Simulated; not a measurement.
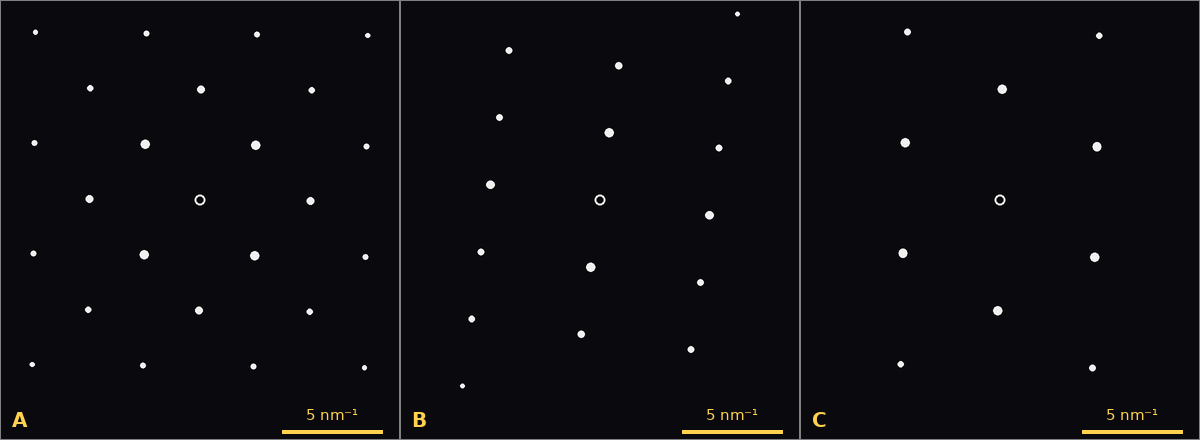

Computed electron diffraction patterns, 200 kV, single scattering only, B = 0.5 Å².

All three come from PaC, space group Fm-3m (No. 225), a = 5.110 Å. Structure: the end point of a relaxation at fixed volume with DFT PBE+U, scalar-relativistic, plane waves, PAW; the starting structure was generated, so it need not be a known form of this composition.

Assign the zone axes [001], [111], [211] to A, B and C.

A is [001]: square net of 2 0 0 at d = 2.55 Å and 0 2 0 at d = 2.55 Å, at 90.0°. B is [211]: rectangular net of -1 1 1 at d = 2.95 Å and 0 -2 2 at d = 1.81 Å, at 90.0°. C is [111]: hexagonal net of -2 2 0 at d = 1.81 Å and -2 0 2 at d = 1.81 Å, at 60.0°.

Cost: the PBE+U fixed-volume relaxation behind this (2 atoms in its input) needed 24 s (wall time) on 2 threads (processor not recorded). The program was a development build.
